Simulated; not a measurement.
Ga2AsP: Wannier-function calculation

Ga2AsP (4 atoms in the cell), computed with maximally localised Wannier functions of r2SCAN bands, plane waves, PAW, no spin polarisation.

The structure was built on a prototype by a generator; it need not be a known phase. The geometry comes from this level: r2SCAN. It belongs to a series of runs on one base structure; here: anion s p. Figures and captions count atoms from 1; the log counts them from 0 in places.

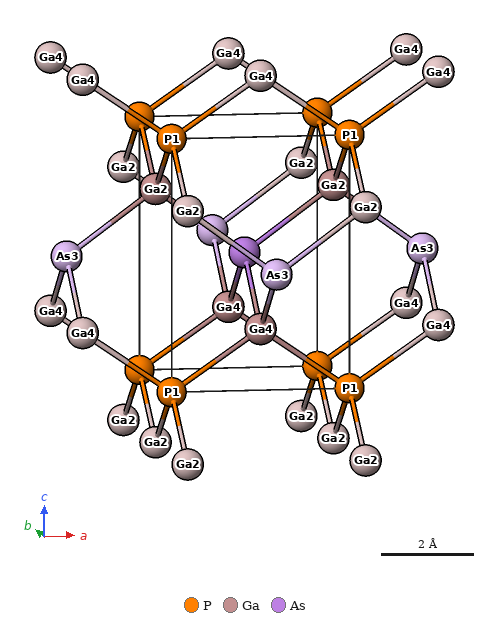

Figure 1. The structure as given in the input (ball-and-stick view of the cell of the calculation, seen slightly off an axis; neighbours outside the cell are drawn fainter; atoms are numbered from 1 in the order of the input). Near neighbours in the crystal (not all of them lie inside the picture): P has 4 Ga at 2.38 Å; Ga has 2 As at 2.43 Å and 2 P at 2.38 Å; As has 4 Ga at 2.43 Å.

## Results in brief

| quantity | value |
| --- | --- |
| outcome | converged |
| space group (tolerance 0.01 Å) | P-4m2 (115) |
| electrons treated | 46 |
| free energy | −13206.1980 eV |
| total spread of the Wannier functions | 15.351 Å² |
| Fermi energy | 7.445 eV |
| gap on the k-point mesh | 1.56 eV |
| hardware | 4 threads of Arm Neoverse N1, 98 GiB of memory available, shared host |
| wall time | 19 s (CPU time 74 s) |
| peak memory | 0.63 GiB |

## Input file
```yaml
crystal:
  lattice:
    - [3.931328001, 0.0, 0.0]
    - [0.0, 3.931328001, 0.0]
    - [0.0, 0.0, 5.5531814462]
  atoms:
    - { symbol: P, position: [0.0, 0.0, 0.0] }
    - { symbol: Ga, position: [0.0, 0.5, 0.7585251816] }
    - { symbol: As, position: [0.5, 0.5, 0.5] }
    - { symbol: Ga, position: [0.5, 0.0, 0.2414748184] }
kpoints:
  mp_grid: { grid: [6, 6, 4] }
  band_path:
    path:
      - [[0.0, 0.0, 0.0], [0.0, 0.5, 0.0], [0.5, 0.5, -5.920275912898e-33], [0.0, 0.0, 0.0], [1.012265183622e-49, 0.0, 0.5], [1.012265183622e-49, 0.5, 0.5], [0.5, 0.5, 0.5], [1.012265183622e-49, 0.0, 0.5]]
      - [[0.0, 0.5, 0.0], [1.012265183622e-49, 0.5, 0.5]]
      - [[0.5, 0.5, -5.920275912898e-33], [0.5, 0.5, 0.5]]
    npoints: 10
hamiltonian:
  xc: r2scan
scf:
  occupations: { method: fixed }
  n_extra_bands: 6
output:
  forces: false
  stress: false
  eigenvalues: true
  wannier:
    kmesh: [4, 4, 4]
    projections:
      - { species: P, l: s, shell: 3 }
      - { species: P, l: p, shell: 3 }
      - { species: As, l: s, shell: 4 }
      - { species: As, l: p, shell: 4 }
    minimise: true
    write_hr: true
    conv_tol: 1.0e-08
    max_iter: 3000
  write_density: true
  write_potential: true
  elf: true
  volumetric_format: npy
```

## File wannier.win
```
! dft wannier90 interface
! projections by site (counted from 0) and shell: 0 3S, 0 3P, 2 4S, 2 4P
! states of the run's bands (counted from 1): 16-23
! their least projectability: 0.7215
num_bands = 8
num_wann  = 8
num_iter  = 2000
conv_tol = 1e-8
conv_window = 5
guiding_centres = true
write_hr = true

begin unit_cell_cart
Ang
              3.931328001                      0.0                      0.0
                      0.0              3.931328001                      0.0
                      0.0                      0.0             5.5531814462
end unit_cell_cart

begin atoms_frac
P                        0.0                      0.0                      0.0
Ga                       0.0                      0.5             0.7585251816
As                       0.5                      0.5                      0.5
Ga                       0.5                      0.0             0.2414748184
end atoms_frac

mp_grid = 4 4 4
```

Launch command:
```bash
dft run input.yaml --threads 4 --pin off --max-ram 3686MiB --backend cpu --events-out ev --progress --plain --runs-dir out
```

## Output
```
scf.n_extra_bands = 6 over 23 filled bands (N_el = 46.0): the run solves 29 bands
Engine: dft, aarch64-unknown-linux-gnu
Pseudopotentials: kind: paw
Pseudopotential: P, paw, valence charge 5, recommended cutoff 500 eV (meta_gga), P.paw
Pseudopotential: Ga, paw, valence charge 13, recommended cutoff 500 eV (meta_gga), Ga.paw
Pseudopotential: As, paw, valence charge 15, recommended cutoff 500 eV (meta_gga), As.paw
Functional definition: r2SCAN
  parameter k0 = 0.174
  parameter k1 = 0.065
  parameter a1 = 4.9479
  exchange = r2scan_x(k0 = k0, k1 = k1, a1 = a1)
  correlation = r2scan_c
Crystal: 4 atoms, lattice volume = 85.826 Å³
Basis set: ecut = 500 eV, 2173 PW (Γ), exchange–correlation on 120×120×180 points (64 copies of the dense FFT grid, shifted against one another)
Bands: 29, of which v1, the nominal top of the filled ones, is band 23 counted from 1 (22 counted from 0)
Symmetry: 8 space group operations
Space group: P-4m2 (ITA 115), of the structure as read, at distance tolerance 4.4e-5 Å
k-points: 30 of 144 (time reversal used)
Non-local potential: P, projectors of the file, l = 0: 2, l = 1: 2, l = 2: 2
Non-local potential: Ga, projectors of the file, l = 0: 2, l = 1: 2, l = 2: 3, l = 3: 1
Non-local potential: As, projectors of the file, l = 0: 2, l = 1: 2, l = 2: 3, l = 3: 1
PAW form: soft (Blöchl's): semilocal exchange-correlation on the pseudo side does not see the compensation charge
PAW frozen core: P, regenerated for the run's functional (the file was generated under x = pbe(κ = 0.804, μ = 0.2195149727645171), c = pbe(β = 0.06672455060314922))
PAW frozen core: Ga, regenerated for the run's functional (the file was generated under x = pbe(κ = 0.804, μ = 0.2195149727645171), c = pbe(β = 0.06672455060314922))
PAW frozen core: As, regenerated for the run's functional (the file was generated under x = pbe(κ = 0.804, μ = 0.2195149727645171), c = pbe(β = 0.06672455060314922))
PAW one-centre angular grid: P, 302 points (default); XC on 160 Gauss nodes
PAW one-centre angular grid: Ga, 590 points (default); XC on 160 Gauss nodes
PAW one-centre angular grid: As, 590 points (default); XC on 160 Gauss nodes
Initial density: superposition of atomic densities (neutral atoms: chi_scale 0, normalization atom), corrected by the library's trained network
Initial wavefunctions: pseudopotential atomic-orbital guess
Functional: x = r2scan, c = r2scan; τ floored in thin density (d = 2e-4 eV/Å³)
SCF iter   1: F=—  HF=-13206.181917 eV  |F-HF|=—  |Δ(HF+E_count)|=         —  Δρ=8.49e-3  dr2=3.60e-2  dr2_τ=1.14e-2  ethr=1.77e-3  ⟨swp⟩=4.9  Hψ=3201  notcnv=0  defer=110
preconditioner: auto → Resta (q_TF=auto, 2.459 Å⁻¹)  ε∞=3.4  [insulator: Δε(μ)=1.532 eV  Ē_g=15.505 eV  n_scr=20 (ndim 8)  ℏωp=24.0 eV  f_vac=0.043  ε∞_Penn≈3.4]
SCF iter   2: F=—  HF=-13206.198506 eV  |F-HF|=—  |Δ(HF+E_count)|=   1.66e-2  Δρ=2.04e-3  dr2=2.56e-3  dr2_τ=1.61e-4  ethr=7.82e-5  ⟨swp⟩=3.0  Hψ=1917  notcnv=0  defer=118
SCF iter   3: F=—  HF=-13206.197771 eV  |F-HF|=—  |Δ(HF+E_count)|=   7.35e-4  Δρ=1.86e-3  dr2=1.34e-3  dr2_τ=1.88e-5  ethr=5.56e-6  ⟨swp⟩=2.0  Hψ=1421  notcnv=0  defer=119
SCF iter   4: F=—  HF=-13206.197979 eV  |F-HF|=—  |Δ(HF+E_count)|=   2.08e-4  Δρ=3.51e-4  dr2=9.34e-5  dr2_τ=1.70e-6  ethr=2.92e-6  ⟨swp⟩=2.8  Hψ=1468  notcnv=0  defer=119
SCF iter   5: F=—  HF=-13206.197978 eV  |F-HF|=—  |Δ(HF+E_count)|=   8.35e-7  Δρ=8.95e-5  dr2=7.56e-6  dr2_τ=2.24e-7  ethr=2.03e-7  ⟨swp⟩=2.0  Hψ=1521  notcnv=0  defer=112
SCF iter   6: F=—  HF=-13206.197981 eV  |F-HF|=—  |Δ(HF+E_count)|=   2.69e-6  Δρ=3.93e-5  dr2=1.75e-6  dr2_τ=4.70e-8  ethr=1.64e-8  ⟨swp⟩=2.0  Hψ=1509  notcnv=0  defer=112
SCF iter   7: F=-13206.197982 eV  HF=-13206.197982 eV  |F-HF|=1.36e-8  |Δ(HF+E_count)|=   1.10e-6  Δρ=6.20e-6  dr2=5.24e-8  dr2_τ=1.24e-9  ethr=2.17e-10  ⟨swp⟩=8.5  Hψ=4521  notcnv=0
SCF 1 converged in 7 iterations: F = -13206.197982 eV  dr2 = 5.24e-8
  greatest PAW one-centre occupation: 0.999 electrons in one spin orbital (limit 2), on the As atom at site 2 (counted from 0), in its partial waves of l = 2
```

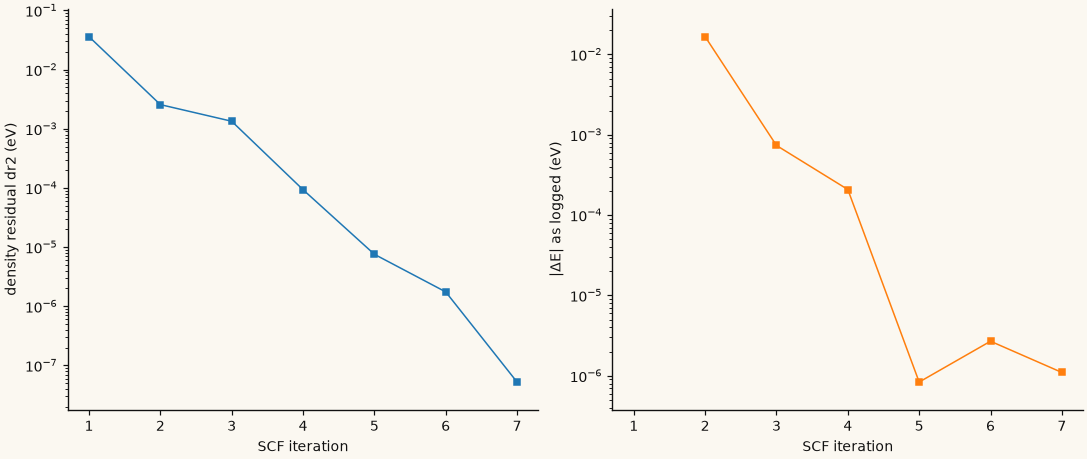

Figure 2. Convergence of the self-consistent field: density residual dr2 and size of the energy change against the SCF iteration. The residual falls at every step.

```
NSCF: frozen V_eff on 93 k-points
NSCF: frozen V_eff on 21 k-points
the Wannier pass solved 21 of the 64 points of its mesh, and has the states at the others by symmetry: states obtained by the crystal's operations at points that were solved too leave a residual of 2.53e-13 eV (read by the count's bands and the next), within 8.33e-6 eV
SCF converged after 7 iterations
Free energy (F): -13206.197982 eV
Harris-Foulkes:  -13206.197982 eV  (|F-HF|=1.36e-8)
Internal energy: -13206.197982 eV  (E = F + TS)
E sigma→0 (E₀):  -13206.197982 eV
Fermi energy:    7.444795 eV
--- Per-component energies (eV) ---
  E_band       = -401.950074
  E_kinetic    = 403.858738
  E_local      = -6326.165412  (includes V_loc(G=0)·N_el)
  E_nonlocal   = 217.534953
  E_hartree    = 3098.369597
  E_xc         = -257.494785
  E_vxc        = -268.599969  (∫ρ·V_xc dr)
  E_paw        = -6431.934745  (= ΣΔE_a)
  E_vpaw       = -638.845397  (= ΣTr[D̂ρ^β])
  E_aug_tail   = -0.000088  (compensation charges beyond the density's cutoff)
  E_vtau       = 13.517593  (kinetic-family band-sum trace: ∫τ·v_τ [+ j·A + Jᵃ·Aᵃ] dr)
  E_ewald      = -3907.511849
  E_core_change = -2.854390  (= ΣΔE_core)
  E_smearing   = -0.000000  (= −TS)
  E_closure    = -0.000000  (closes the sum)
  Σ components = -13206.197982   (vs F -13206.197982, Δ=0.00e0)
--- Band table (eV; the first three rows and the last of 30) ---
  k-point 0: bands = ["-28.1814", "-28.1814", "-28.1770", "-28.1713", "-28.1629", "-7.8194", "-7.6951", "-7.6951", "-7.6938", "-7.6338", "-7.6338", "-7.6279", "-7.5963", "-7.5947", "-7.5765", "-5.6798", "-2.8208", "0.4671", "4.6034", "4.6034", "7.4177", "7.4448", "7.4448", "9.0139", "9.3048", "9.3848", "11.5311", "11.5311", "11.6000"]
  k-point 1: bands = ["-28.1814", "-28.1814", "-28.1770", "-28.1712", "-28.1629", "-7.8052", "-7.7183", "-7.6866", "-7.6866", "-7.6430", "-7.6430", "-7.6229", "-7.5998", "-7.5924", "-7.5788", "-5.4121", "-3.5481", "1.5080", "4.8628", "4.8628", "5.7178", "6.7834", "6.7834", "9.1990", "10.0479", "10.5286", "11.1187", "12.5230", "12.5230"]
  k-point 2: bands = ["-28.1814", "-28.1814", "-28.1770", "-28.1712", "-28.1629", "-7.7690", "-7.7641", "-7.6690", "-7.6690", "-7.6614", "-7.6614", "-7.6133", "-7.6082", "-7.5887", "-7.5825", "-4.7585", "-4.5283", "3.4246", "3.5861", "5.4052", "5.4052", "5.9336", "5.9336", "9.5504", "9.9494", "11.2547", "11.4189", "14.4242", "14.4242"]
  k-point 29: bands = ["-28.1820", "-28.1820", "-28.1738", "-28.1700", "-28.1638", "-7.8101", "-7.7999", "-7.6649", "-7.6478", "-7.6392", "-7.6392", "-7.6079", "-7.6079", "-7.5895", "-7.5895", "-2.9125", "-2.5998", "0.6595", "0.6595", "3.7602", "3.7602", "3.9243", "3.9571", "12.4213", "12.5429", "12.5703", "12.5703", "13.6753", "13.6890"]
Wannier search: line search 1 of at most 3000: gauge-dependent spread (as the search counts it) 6.5806843 Å², largest recent change 8.8e-1 Å² and fall left 3.8e-3 Å² against conv_tol 1.0e-8 Å², 0 stops escaped
```

## File rho_z.tsv
```
# z_ang	rho[e/angstrom^3]
# format = dft-planar-average/11
# lattice	3.931328001	0.000000000	0.000000000
# lattice	0.000000000	3.931328001	0.000000000
# lattice	0.000000000	0.000000000	5.553181446
# sites	4
# site	15	0.000000000	0.000000000	0.000000000
# site	31	0.000000000	1.965664000	4.212227965
# site	33	1.965664000	1.965664000	2.776590723
# site	31	1.965664000	0.000000000	1.340953481
0.000000	2.216536e-1
0.123404	2.239636e-1
0.246808	2.302039e-1
0.370212	2.384892e-1
0.493616	2.467035e-1
0.617020	2.559095e-1
0.740424	2.764947e-1
0.863828	3.388051e-1
0.987232	4.961585e-1
1.110636	7.763158e-1
1.234040	1.078532e0
1.357444	1.186399e0
1.480848	1.003956e0
1.604252	6.853770e-1
1.727656	4.327461e-1
1.851060	3.056154e-1
1.974465	2.651554e-1
2.097869	2.761452e-1
2.221273	3.401499e-1
2.344677	4.804861e-1
2.468081	7.051609e-1
2.591485	9.632065e-1
2.714889	1.142440e0
2.838293	1.142440e0
2.961697	9.632065e-1
3.085101	7.051609e-1
3.208505	4.804861e-1
3.331909	3.401499e-1
3.455313	2.761452e-1
3.578717	2.651554e-1
3.702121	3.056154e-1
3.825525	4.327461e-1
3.948929	6.853770e-1
4.072333	1.003956e0
4.195737	1.186399e0
4.319141	1.078532e0
4.442545	7.763158e-1
4.565949	4.961585e-1
4.689353	3.388051e-1
4.812757	2.764947e-1
4.936161	2.559095e-1
5.059565	2.467035e-1
5.182969	2.384892e-1
5.306373	2.302039e-1
5.429777	2.239636e-1
```

## File v_z.tsv
```
# z_ang	v_es[eV]	v_tot[eV]
# format = dft-planar-average/11
# xc	r2scan
# density_cutoff_ev	2000
# datasets	P=:simpson_from_first_knot:soft:shift=0	Ga=:simpson_from_first_knot:soft:shift=0	As=:simpson_from_first_knot:soft:shift=0
# lattice	3.931328001	0.000000000	0.000000000
# lattice	0.000000000	3.931328001	0.000000000
# lattice	0.000000000	0.000000000	5.553181446
# sites	4
# site	15	0.000000000	0.000000000	0.000000000
# site	31	0.000000000	1.965664000	4.212227965
# site	33	1.965664000	1.965664000	2.776590723
# site	31	1.965664000	0.000000000	1.340953481
0.000000	1.631942e0	-8.278475e0
0.123404	1.802408e0	-8.087806e0
0.246808	2.300121e0	-7.533943e0
0.370212	3.028627e0	-6.774466e0
0.493616	3.788681e0	-6.024966e0
0.617020	4.430924e0	-5.424650e0
0.740424	4.874198e0	-4.959348e0
0.863828	5.078338e0	-4.672115e0
0.987232	5.110372e0	-4.622159e0
1.110636	5.094174e0	-4.609125e0
1.234040	5.084235e0	-4.596241e0
1.357444	5.096153e0	-4.572738e0
1.480848	5.139156e0	-4.487492e0
1.604252	5.212554e0	-4.396819e0
1.727656	5.277699e0	-4.322285e0
1.851060	5.238523e0	-4.376442e0
1.974465	5.153350e0	-4.555825e0
2.097869	5.236116e0	-4.575195e0
2.221273	5.590834e0	-4.289032e0
2.344677	6.108901e0	-3.863430e0
2.468081	6.653418e0	-3.390842e0
2.591485	7.128110e0	-2.950805e0
2.714889	7.407374e0	-2.701773e0
2.838293	7.407374e0	-2.701773e0
2.961697	7.128110e0	-2.950805e0
3.085101	6.653418e0	-3.390842e0
3.208505	6.108901e0	-3.863430e0
3.331909	5.590834e0	-4.289032e0
3.455313	5.236116e0	-4.575195e0
3.578717	5.153350e0	-4.555825e0
3.702121	5.238523e0	-4.376442e0
3.825525	5.277699e0	-4.322285e0
3.948929	5.212554e0	-4.396819e0
4.072333	5.139156e0	-4.487492e0
4.195737	5.096153e0	-4.572738e0
4.319141	5.084235e0	-4.596241e0
4.442545	5.094174e0	-4.609125e0
4.565949	5.110372e0	-4.622159e0
4.689353	5.078338e0	-4.672115e0
4.812757	4.874198e0	-4.959348e0
4.936161	4.430924e0	-5.424650e0
5.059565	3.788681e0	-6.024966e0
5.182969	3.028627e0	-6.774466e0
5.306373	2.300121e0	-7.533943e0
5.429777	1.802408e0	-8.087806e0
```

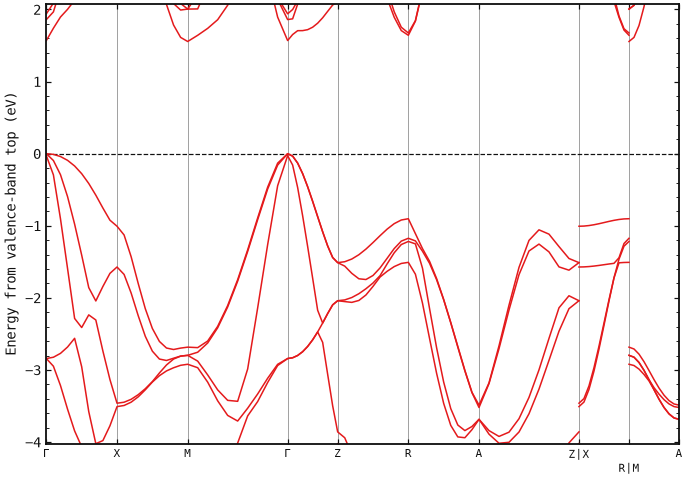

Figure 3. Band structure along Γ–X–M–Γ–Z–R–A–Z|X–R|M–A, with energies from the valence-band top. There is a gap of 1.56 eV on this path, direct, at Γ.

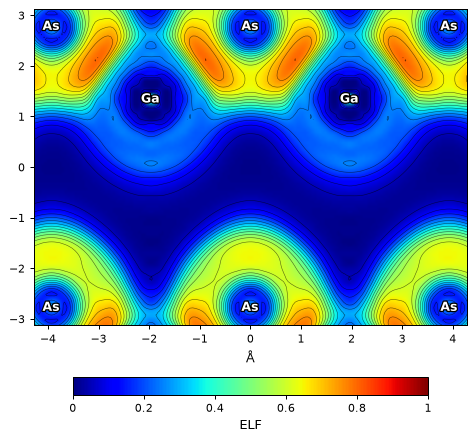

Figure 4. ELF on the (100) plane of the conventional cell. Atoms in the plane: As and Ga. Ga–As (2.43 Å): the ELF peaks at about 0.80 between the atoms, which marks a covalent bond. In a PAW calculation such maps are meaningful between the atoms, not at the nuclei.
